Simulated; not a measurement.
**Geometry relaxation, with input and output: Ge$_{24}$Si$_{40}$ (part 2 of 2)**

The same run, continued: Ge$_{24}$Si$_{40}$ (P1, 64 atoms in the cell); DFT, PBEsol, PAW, plane waves; cutoff 420 eV, 1×1×1 k-mesh, Fermi–Dirac smearing of 0.01 eV. The structure was built on a prototype by a generator.

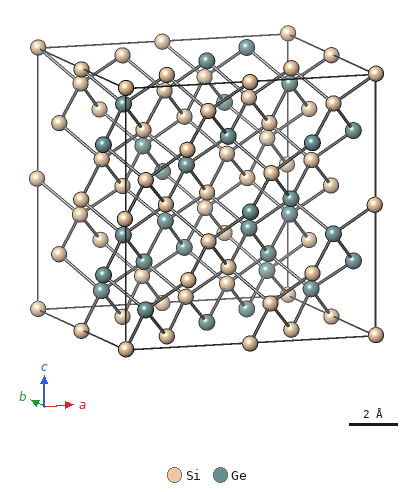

Figure 1. The starting structure (ball-and-stick view of the cell of the calculation, seen slightly off an axis).

**Log, continued**
```
relax step   4: F+E_penalty+E_count = -126942.83335727 eV  Δ(F+E_penalty+E_count) = +1.515e-3 eV  max|allowed force component| = 2.126e-2 eV/Å  Δτ_max = 0.0000 Å  P = +0.001 GPa  Ω = 1341.222 Å³  fix = [alpha, beta, gamma, b/a, c/a]  reactions: b/a +0.005, c/a -0.005 GPa; alpha +1.099, beta +1.105, gamma +1.105 GPa/rad  stress off target by 7.67e-4 GPa on what of the cell is left free  SCF on the
SCF converged after 6 iterations
Free energy (F): -126942.833357 eV
Harris-Foulkes:  -126942.833357 eV  (|F-HF|=2.62e-10)
Internal energy: -126942.833357 eV  (E = F + TS)
E sigma→0 (E₀):  -126942.833357 eV
Fermi energy:    7.332723 eV
--- Per-component energies (eV) ---
  E_band       = -3665.256995
  E_kinetic    = 4289.080835
  E_local      = -74187.215596  (includes V_loc(G=0)·N_el)
  E_nonlocal   = 11133.611234
  E_hartree    = 33082.152019
  E_xc         = -3986.707495
  E_vxc        = -3427.679809  (∫ρ·V_xc dr)
  E_paw        = -67465.659799  (= ΣΔE_a)
  E_vpaw       = -7637.367454  (= ΣTr[D̂ρ^β])
  E_aug_tail   = 0.007581  (compensation charges beyond the density's cutoff)
  E_ewald      = -29831.395031
  E_core_change = 23.292896  (= ΣΔE_core)
  E_smearing   = -0.000000  (= −TS)
  E_closure    = -0.000000  (closes the sum)
  Σ components = -126942.833357   (vs F -126942.833357, Δ=0.00e0)
--- Forces (eV/Å), atoms counted from 1 ---
  atom   1  Si    -0.00053273    -0.00972473     0.00118440
  atom   2  Si     0.00433893     0.00112759     0.00906330
  atom   3  Si     0.01177415     0.01040022    -0.00857488
  atom   4  Si     0.00360874     0.02126225    -0.00662659
  atom   5  Si    -0.00008603     0.00466646    -0.00013933
  atom   6  Si    -0.00338644     0.01614600     0.00440954
  atom   7  Si     0.01216034     0.00479900    -0.00168537
  atom   8  Si     0.00360748    -0.01051360     0.01093102
  atom   9  Si     0.00588999     0.00770578    -0.00032631
  atom  10  Si    -0.00099775    -0.00893747     0.00813660
  atom  11  Si     0.00203503     0.00131223    -0.00832294
  atom  12  Si     0.00996477     0.00218514     0.00451496
  atom  13  Si     0.00338953     0.00510588     0.00080086
  atom  14  Si    -0.01727015    -0.01414386     0.01304373
  atom  15  Si    -0.00967439    -0.00807069    -0.00287135
  atom  16  Si    -0.01031798     0.01137192     0.00451819
  atom  17  Si    -0.01188671    -0.01591186    -0.00130594
  atom  18  Si    -0.01692978    -0.00541933     0.01290999
  atom  19  Si    -0.01055370     0.01039690     0.00156577
  atom  20  Si     0.00450325    -0.00072961    -0.00750405
  atom  21  Si     0.00676733    -0.00591365     0.02124963
  atom  22  Si     0.00355342    -0.00533602    -0.00742674
  atom  23  Si     0.00411461    -0.01070796     0.00599343
  atom  24  Si    -0.00022964    -0.00137586     0.00311060
  atom  25  Si     0.00239702     0.00029855    -0.01495281
  atom  26  Si    -0.01290129    -0.01097246    -0.00670742
  atom  27  Si    -0.01204605    -0.00073869    -0.00979102
  atom  28  Si    -0.00004911     0.00382138    -0.00379975
  atom  29  Si    -0.00054131    -0.00397790    -0.00692397
  atom  30  Si    -0.00626897     0.00275797     0.00770397
  atom  31  Si    -0.00891522     0.00900071     0.00147484
  atom  32  Si     0.01627769    -0.00096196    -0.00238579
  atom  33  Si    -0.00123726     0.00972750    -0.00697557
  atom  34  Si    -0.00375271    -0.02090963    -0.00591599
  atom  35  Si    -0.00212796     0.00571321    -0.00236424
  atom  36  Si    -0.00190253     0.00720625    -0.00597755
  atom  37  Si     0.00300739     0.00256723     0.00405721
  atom  38  Si     0.00474699     0.00413577     0.00270531
  atom  39  Si     0.00510766     0.00240342     0.00528525
  atom  40  Si    -0.00618564     0.00852249    -0.00329986
  atom  41  Ge    -0.00582989     0.00753130     0.00198467
  atom  42  Ge    -0.00823130     0.00563897    -0.00488238
  atom  43  Ge    -0.00184605    -0.00159841    -0.00075044
  atom  44  Ge     0.00051252     0.00057233     0.00173440
  atom  45  Ge     0.00274790    -0.00216362     0.01236007
  atom  46  Ge    -0.00486250     0.00595199     0.00058916
  atom  47  Ge     0.00588727    -0.01279665    -0.00070559
  atom  48  Ge     0.01459999    -0.00825375    -0.00137962
  atom  49  Ge    -0.00822530    -0.00864893    -0.01795631
  atom  50  Ge     0.01001283     0.00623046     0.00336788
  atom  51  Ge     0.00841744    -0.00843331    -0.01586157
  atom  52  Ge     0.00662534    -0.00455974    -0.00676464
  atom  53  Ge     0.00551575    -0.00337331    -0.00022709
  atom  54  Ge     0.00502996    -0.00368987     0.00272419
  atom  55  Ge    -0.00618564    -0.00967289    -0.00636709
  atom  56  Ge    -0.00555362     0.00234880     0.00656422
  atom  57  Ge     0.00242814    -0.00188545    -0.00265502
  atom  58  Ge     0.01620263     0.00034658     0.00211863
  atom  59  Ge    -0.00044765    -0.00348561    -0.00382688
  atom  60  Ge    -0.00953842     0.00445349    -0.00134772
  atom  61  Ge    -0.00348287     0.01048942     0.00177901
  atom  62  Ge     0.00743233    -0.00418731     0.01155354
  atom  63  Ge     0.00333732     0.00464465     0.00758257
  atom  64  Ge    -0.00399742     0.00625212     0.00158457
  max |Σ_I F_I| component: 3.22e-7 eV/Å
--- Stress (GPa, compression-positive) ---
        0.000939      -1.105362      -1.105271
       -1.105362       0.005274      -1.098992
       -1.105271      -1.098992      -0.003913
  P = ⅓ Tr σ = 0.0008 GPa (0.008 kbar)
--- Band table (eV) ---
  k-point 0: bands = ["-17.4023", "-17.3905", "-17.3843", "-17.3805", "-17.3697", "-17.3634", "-17.3539", "-17.3538", "-17.3521", "-17.3354", ... 102 levels left out ..., "-17.0791", "-17.0773", "-17.0725", "-17.0703", "-17.0633", "-17.0600", "-17.0547", "-17.0322", "-5.0399", "-4.5667", "-4.5264", "-4.4436", "-4.0732", "-4.0232", "-3.9292", "-3.6404", "-3.5115", "-3.4990", "-3.3987", "-3.2141", "-3.1697", "-3.1210", "-3.0467", "-3.0041", "-2.9083", "-2.8326", "-2.7948", "-2.7702", "-2.4433",
      "-2.3938", "-2.3144", "-2.0856", "-2.0400", "-1.9709", "-1.8687", "-1.8048", "-1.7929", "-1.7352", "-1.7079", "-1.6513", "-0.4581", "-0.4353", "-0.4027", "-0.2752", "-0.2303", "-0.1773", "-0.1414", "-0.0873", "-0.0601", "0.0258", "0.0736", "0.1283", "0.1789", "0.2058", "0.2512", "0.7650", "0.8411", "0.8818", "0.9194", "0.9805", "1.0137", "1.0501", "1.7405", "1.7738", "1.8271", "2.1350", "2.1814", "2.2549", "2.9221",
      "2.9419", "2.9526", "2.9747", "2.9792", "2.9940", "3.0006", "3.0105", "3.0188", "3.4714", "3.5221", "3.5575", "3.5774", "3.5895", "3.6075", "3.6347", "3.6530", "3.6638", "3.6789", "3.7107", "3.7214", "4.0077", "4.0302", "4.0623", "4.0823", "4.1019", "4.1247", "4.2914", "4.3127", "4.3164", "4.3305", "4.3388", "4.3521", "4.6096", "4.6407", "4.6691", "4.6815", "4.7136", "4.7379", "4.7885", "4.8102",
      "4.8400", "5.0320", "5.0621", "5.0828", "5.0986", "5.1123", "5.1375", "5.1527", "5.1619", "5.1829", "5.3255", "5.4473", "5.4645", "5.4929", "5.7003", "5.7184", "5.7438", "5.7688", "5.7872", "5.7990", "5.9547", "5.9718", "6.2408", "6.2760", "6.3209", "6.8103", "6.8172", "7.8455", "7.8653", "7.9132", "8.1503", "8.2746", "8.3170", "8.3572", "8.7055", "8.7302", "8.7986", "8.8865", "8.9101", "8.9258",
      "8.9613", "8.9956", "9.0315", "9.0764", "9.1375", "9.1584", "9.1858", "9.2813", "9.3231", "9.3366", "9.3746", "9.4050", "9.4259", "9.4737", "9.5020", "9.5450", "9.7448", "9.7511", "9.8078", "9.8381", "9.8907", "9.9004", "9.9139", "9.9474", "9.9924", "10.0683", "10.0857", "10.3516", "10.3688", "10.3812", "10.4102", "10.4544", "10.4819", "10.5120", "10.5474", "10.5691", "10.5913", "10.6100", "10.6253", "10.6759",
      "10.6901", "10.7537", "10.8114", "10.8800", "10.9089", "10.9399", "10.9840", "11.1136", "11.2471", "11.2722", "11.2930"]
--- Relaxed structure (3 steps of the walk, 3 accepted, 1 SCFs on fresh bases) ---
  F+E_penalty+E_count = -126942.83335727 eV   max|allowed force component| = 2.126e-2 eV/Å   (the final SCF, on the basis selected at the relaxed cell)
  cell:  # Å, volume = 1341.2223 Å³
    - [11.028088880360741, -4.247706738915082e-144, -2.2418536700985298e-144]
    - [-4.247706738915082e-144, 11.028088880360741, 7.548149884253328e-143]
    - [-2.2418536700985298e-144, 7.548149884253328e-143, 11.028088880360741]
  atoms:
    - { symbol: Si, position: [-1.060736804255045e-5, 0.9996301368067435, -0.003377265341013473] }
    - { symbol: Si, position: [1.0021973810830345, 0.9963625571564557, 0.5013811873261645] }
    - { symbol: Si, position: [0.9999601455903523, 0.5004795608524313, 0.9985401694707289] }
    - { symbol: Si, position: [1.0004805731648092, 0.5016605191454326, 0.5057067628125294] }
    - { symbol: Si, position: [0.4978324821024282, 0.9997165846602514, 0.9999272036592088] }
    - { symbol: Si, position: [0.5009145806039424, 0.5026590040853469, 0.5031634466450238] }
    - { symbol: Si, position: [0.12595449982772206, 0.12234085279008854, 0.6237826810805115] }
    - { symbol: Si, position: [0.12477262465750232, 0.6272528185198001, 0.6261989203861817] }
    - { symbol: Si, position: [0.6229590322645342, 0.12420641931417493, 0.12400063263800731] }
    - { symbol: Si, position: [0.6252187230655813, 0.12515051579379902, 0.6268715162830709] }
    - { symbol: Si, position: [0.6229711888719286, 0.6262813122655783, 0.12437372150860898] }
    - { symbol: Si, position: [0.6254593968178931, 0.6263479319739907, 0.626185271868208] }
    - { symbol: Si, position: [0.2538178221788717, 0.24894278567178113, 0.9993835714992101] }
    - { symbol: Si, position: [0.25036498981572025, 0.24571263100021268, 0.5001224786620634] }
    - { symbol: Si, position: [0.25134590271471985, 0.7538201467644956, 0.9968866316486014] }
    - { symbol: Si, position: [0.24591172484088952, 0.7498031959734611, 0.5005233658113463] }
    - { symbol: Si, position: [0.7474588315669222, 0.24678989479485736, 0.9979872288747316] }
    - { symbol: Si, position: [0.7494818801380226, 0.7525641941714081, 0.5027452991001378] }
    - { symbol: Si, position: [0.37581849335608214, 0.3708552312775163, 0.12355799747228118] }
    - { symbol: Si, position: [0.37353277556481596, 0.877145013025086, 0.12372317642571708] }
    - { symbol: Si, position: [0.8747301659185279, 0.37885554651824493, 0.6259911122631918] }
    - { symbol: Si, position: [0.877276625442218, 0.8738092671652241, 0.6249298402952405] }
    - { symbol: Si, position: [0.25127096106966135, -0.0023131422762521386, 0.25130605511400533] }
    - { symbol: Si, position: [0.24811159658090182, 0.001753786003773072, 0.7520974107450491] }
    - { symbol: Si, position: [0.24977242041689712, 0.5055414213621863, 0.750169010028792] }
    - { symbol: Si, position: [0.7463750078323195, 0.0006017776212097888, 0.24914526012530339] }
    - { symbol: Si, position: [0.7480194131946412, 0.49891697119149064, 0.7476446195662435] }
    - { symbol: Si, position: [0.37347414589716876, 0.1252790495089822, 0.3723759917499591] }
    - { symbol: Si, position: [0.3740774953688158, 0.12302922552450621, 0.876676353816995] }
    - { symbol: Si, position: [0.3745129573946909, 0.627315080019774, 0.8740070927893603] }
    - { symbol: Si, position: [0.874792230768803, 0.12453027414617963, 0.8771726580506161] }
    - { symbol: Si, position: [1.0024037961714602, 0.7537564262090221, 0.2524381541448458] }
    - { symbol: Si, position: [1.002116864290257, 0.7519216892841448, 0.748274244601371] }
    - { symbol: Si, position: [0.4969607964402367, 0.24692960833494676, 0.247033097806413] }
    - { symbol: Si, position: [0.5004675157955073, 0.7484082556879109, 0.7511716107631754] }
    - { symbol: Si, position: [0.12664929328681446, 0.8754178831011827, 0.37612015486263084] }
    - { symbol: Si, position: [0.12456049826326375, 0.87625990220509, 0.8737404272313223] }
    - { symbol: Si, position: [0.6283536154222258, 0.3748764572292726, 0.8747212379117744] }
    - { symbol: Si, position: [0.6284842378190417, 0.8762943753461759, 0.37566893837725573] }
    - { symbol: Si, position: [0.6201479926056981, 0.875213193528719, 0.8749726905804641] }
    - { symbol: Ge, position: [0.5011544558768899, 1.0018563331297994, 0.49860434869980613] }
    - { symbol: Ge, position: [0.4997492505526368, 0.49912344738349346, -0.0009640718810016536] }
    - { symbol: Ge, position: [0.12802708114490302, 0.12215821084563089, 0.12268079123747694] }
    - { symbol: Ge, position: [0.12426537446321932, 0.6284556598224211, 0.1225159216785026] }
    - { symbol: Ge, position: [0.750102633178419, 0.2508289809572031, 0.5034500158338406] }
    - { symbol: Ge, position: [0.7468900836871498, 0.750176286256533, -0.0012054362668700877] }
    - { symbol: Ge, position: [0.37270770472581477, 0.37688440405841067, 0.624915931948897] }
    - { symbol: Ge, position: [0.3725340106725863, 0.8737819929926096, 0.6269777766256042] }
    - { symbol: Ge, position: [0.8731709716341814, 0.37470165385493304, 0.12072173586369049] }
    - { symbol: Ge, position: [0.8759852072919707, 0.8777142352174145, 0.12638463293014843] }
    - { symbol: Ge, position: [0.25174919329857864, 0.49817232245808585, 0.24855629431220141] }
    - { symbol: Ge, position: [0.7499338044708781, -0.0014571056107193813, 0.7507532944199362] }
    - { symbol: Ge, position: [0.7479723602369066, 0.5028146448269337, 0.24914456129558235] }
    - { symbol: Ge, position: [0.37538853207421236, 0.6269138696798169, 0.3784893762833971] }
    - { symbol: Ge, position: [0.8744540687941577, 0.12018719315166454, 0.3763763949257757] }
    - { symbol: Ge, position: [0.8775816369529439, 0.628176535218169, 0.3787081980291715] }
    - { symbol: Ge, position: [0.8759853503427931, 0.6241846911059015, 0.8709903599650214] }
    - { symbol: Ge, position: [0.9997989732399731, 0.2488503128769654, 0.249491999671859] }
    - { symbol: Ge, position: [0.9988178636231326, 0.24893459665391984, 0.7483581089765905] }
    - { symbol: Ge, position: [0.5004668402452151, 0.24885712036714888, 0.7528905640081103] }
    - { symbol: Ge, position: [0.5011593543955524, 0.7538226998460656, 0.2491833929672126] }
    - { symbol: Ge, position: [0.12452639057374232, 0.3747616890625563, 0.380175607783907] }
    - { symbol: Ge, position: [0.1285939364158495, 0.3769255292018513, 0.8761568161686024] }
    - { symbol: Ge, position: [0.619611851271417, 0.3743133428885011, 0.3746694258672146] }
--- Löwdin populations: 64 sites ---
  site symbol       q [e]
     0     Si      3.9212
     1     Si      3.9452
     2     Si      3.8764
     3     Si      3.9250
     4     Si      3.9674
     5     Si      3.9015
     6     Si      3.9436
     7     Si      3.9729
     8     Si      3.9655
     9     Si      3.8757
    10     Si      3.8802
    11     Si      3.9682
    12     Si      3.9270
    13     Si      3.9221
    14     Si      3.9446
    15     Si      3.9213
    16     Si      3.9470
    17     Si      3.9448
    18     Si      3.9269
    19     Si      3.9430
    20     Si      3.9243
    21     Si      3.9437
    22     Si      3.9464
    23     Si      3.9470
    24     Si      3.9240
    25     Si      3.9239
    26     Si      3.9471
    27     Si      3.9471
    28     Si      3.9471
    29     Si      3.9451
    30     Si      3.9215
    31     Si      3.9009
    32     Si      3.9465
    33     Si      3.9457
    34     Si      3.9455
    35     Si      3.9724
    36     Si      3.9698
    37     Si      3.9205
    38     Si      3.9239
    39     Si      3.9239
    40     Ge     14.0384
    41     Ge     14.0631
    42     Ge     14.0428
    43     Ge     14.0400
    44     Ge     14.0237
    45     Ge     14.0181
    46     Ge     14.0386
    47     Ge     14.0361
    48     Ge     14.0251
    49     Ge     14.0403
    50     Ge     13.9923
    51     Ge     14.0658
    52     Ge     13.9958
    53     Ge     14.0189
    54     Ge     14.0223
    55     Ge     14.0392
    56     Ge     14.0429
    57     Ge     13.9707
    58     Ge     14.0363
    59     Ge     14.0441
    60     Ge     14.0452
    61     Ge     14.0205
    62     Ge     14.0401
    63     Ge     14.0205
  spilling = 0.003817 (of n_electrons = 496.000000)
```

**Summary**

| quantity | value |
| --- | --- |
| outcome | converged |
| space group (tolerance 0.01 Å) | P1 (1) |
| electrons treated | 496 |
| free energy | −126942.8334 eV |
| Fermi energy | 7.333 eV |
| pressure | 0.00 GPa |
| largest force (length of the vector) at the end | 0.026 eV/Å |
| final cell | a = 11.028 Å, b = 11.028 Å, c = 11.028 Å, α = 90.00°, β = 90.00°, γ = 90.00° |
| hardware | 7 threads of Arm Neoverse-V2, shared host |
| wall time | 58 s (CPU time 6 min) |
| peak memory | 2.5 GiB |

The k-point mesh may be coarse for a cell of this size, so the results may not be converged.
